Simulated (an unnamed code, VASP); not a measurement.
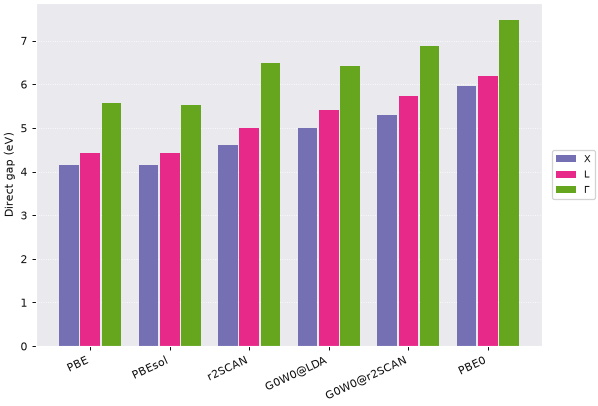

Direct gap at each named k point, by several methods on one cell of rocksalt BeS, space group Fm-3m, 2 atoms in the primitive cell, relaxed with r2SCAN; cubic a = 4.635 Å. All runs are without spin-orbit coupling and carry no moments. The smallest gap is indirect or lies off these points.

**How do the methods rank at X?**

From low to high: PBE 4.14, PBEsol 4.16, r2SCAN 4.60, G0W0@LDA 5.00, G0W0@r2SCAN 5.29, PBE0 5.95 eV. Too close to rank are PBE against PBEsol (different programs, potentials and cutoffs).

```csv
method,program,X (eV),L (eV),Γ (eV)
PBE,unnamed code,4.14,4.43,5.58
PBEsol,VASP,4.16,4.42,5.52
r2SCAN,unnamed code,4.60,5.00,6.48
G0W0@LDA,unnamed code,5.00,5.40,6.42
G0W0@r2SCAN,unnamed code,5.29,5.72,6.87
PBE0,unnamed code,5.95,6.20,7.48
```

Settings. PBE: unnamed-code PAW set, 10×10×10 k mesh, 420 eV cutoff, Fermi-Dirac smearing of 0.02 eV (unnamed code). PBEsol: VASP PAW recommended PBE set, 10×10×10 k mesh, 520 eV cutoff, Gaussian smearing of 0.01 eV (VASP). r2SCAN: unnamed-code PAW set, 10×10×10 k mesh, 500 eV cutoff, fixed occupations (unnamed code). G0W0@LDA: LDA, unnamed-code PAW set, 6×6×6 k mesh, 420 eV cutoff, fixed occupations (unnamed code), G0W0 with empty bands 93, screening cutoff 140 eV and frequency treatment contour deformation. G0W0@r2SCAN: r2SCAN, unnamed-code PAW set, 6×6×6 k mesh, 500 eV cutoff, fixed occupations (unnamed code), G0W0 with empty bands 136, screening cutoff 180 eV and frequency treatment contour deformation. PBE0: unnamed-code PAW set, 6×6×6 k mesh, 420 eV cutoff, fixed occupations (unnamed code).

These are six of the 13 methods that were run on this cell. The runs come from different programs and meshes, which adds differences of its own. The usual form of BeS is zincblende. PBEsol, r2SCAN, G0W0@LDA, G0W0@r2SCAN and PBE0: the PAW data sets were made with another functional. LDA, GGA and most meta-GGA functionals understate gaps. G0W0@LDA and G0W0@r2SCAN: the k mesh is thin for GW. PBE0: the k mesh is thin for exact exchange. Over all k points computed the smallest gap is 0.96 eV in PBE, 0.95 eV in PBEsol, 1.33 eV in r2SCAN, 1.71 eV in G0W0@LDA, 1.97 eV in G0W0@r2SCAN and 2.43 eV in PBE0. The GW runs differ in bands or cutoffs. The GW values are at finite bands, cutoffs and mesh, short of the basis limit.

Cost: 5 of the runs behind this (unnamed code; inputs of 2 atoms) needed 0.35 to 15 s of wall time each (median 12 s), on 2 to 4 threads of various AMD EPYC, Arm Neoverse and Intel Xeon processors, plus one NVIDIA H100 GPU for one of the runs. Of these: PBE single point, 0.35 s on 4 threads; r2SCAN single point, 0.66 s on 4 threads; PBE0 single point, 15 s on 2 threads. Launch command of the longest: `dft run input.yaml --threads 2 --pin off --max-ram 2211MiB --backend cpu --events-out ev --progress --plain --runs-dir out`. The times give a sense of scale, and aren't a controlled comparison. The hosts were shared, and the unnamed code was a development build.
